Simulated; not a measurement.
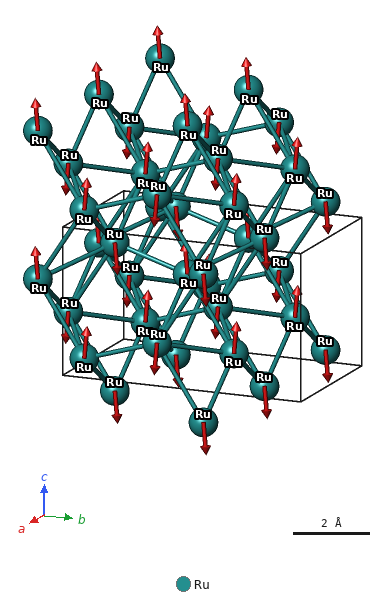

This is a relaxation of solid Ru (built on the alpha-gallium_64 type) (coarse preliminary run). The starting structure is drawn; red arrows show the displacements (the part carried along by the change of the cell is left out), 3 times their true length.

The picture is a ball-and-stick view of the conventional cell (2 times the calculation's cell), repeated 2 × 1 × 2 with one cell outlined, seen slightly off an axis. Lengths and directions refer to the drawn axes.

Case: alpha-gallium type (Cmce, No. 64).

The calculation used an electronic-structure code, DFT PBEsol, scalar-relativistic, plane waves, PAW.

The input:
```yaml
crystal:
  lattice:
    - [2.033830301, -3.4469651905, 0.0]
    - [2.033830301, 3.4469651905, 0.0]
    - [0.0, 0.0, 4.073071284]
  atoms:
    - { symbol: Ru, position: [0.1525, 0.8475, 0.0785] }
    - { symbol: Ru, position: [0.6525, 0.3475, 0.4215] }
    - { symbol: Ru, position: [0.8475, 0.1525, 0.9215] }
    - { symbol: Ru, position: [0.3475, 0.6525, 0.5785] }
basis:
  ecutwfc: 420
kpoints:
  mp_grid: { grid: [6, 6, 4] }
hamiltonian:
  xc: pbesol
scf:
  occupations: { method: gaussian, width: 0.1 }
  lower_state_search: "off"
output:
  forces: true
  stress: true
  eigenvalues: true
relax:
  adjacent_minimum: "off"
  f_tol: 0.04
  max_steps: 70
  cell: { stress_tol: 0.4 }
```

Q: Describe the change and its energy.

A: The energy falls by 2.299 eV per cell of the calculation in 8 accepted moves (10 points after the start). The largest force component goes from 0.85 to 0.00058 eV/Å. The pressure goes from 36.87 to 0.07 GPa. The SCF was repeated twice at an unchanged geometry on a basis and grid sized afresh for the cell, which shifted the energy by 38.1 meV per cell of the calculation at most. The largest moves relative to the cell, 0.30 Å, are those of Ru1, Ru2, Ru3 and Ru4. Ru3 goes along +c. Cell: a 4.068 → 3.835 Å (−5.7 %), b 6.894 → 8.123 Å (+17.8 %), c 4.073 → 3.825 Å (−6.1 %). Volume +4.3 %. Some distances before and after: Ru1–Ru2 3.361 → 2.708 Å, Ru1–Ru2 (another image) 2.467 → 2.708 Å, Ru1–Ru3 2.198 → 2.424 Å, Ru1–Ru4 2.440 → 2.518 Å. New near contacts form: Ru1–Ru2 (3.36 → 2.71 Å), Ru3–Ru4 (3.36 → 2.71 Å). The space group (tolerance 0.01 Å) goes from Cmce (No. 64) to Fmmm (No. 69).

Limits of the set-up: the k-point mesh may be coarse for a cell with partly filled bands.

The PBEsol cell relaxation behind this (4 atoms in its input) took 26 s on one thread (processor not recorded). The program was a development build.
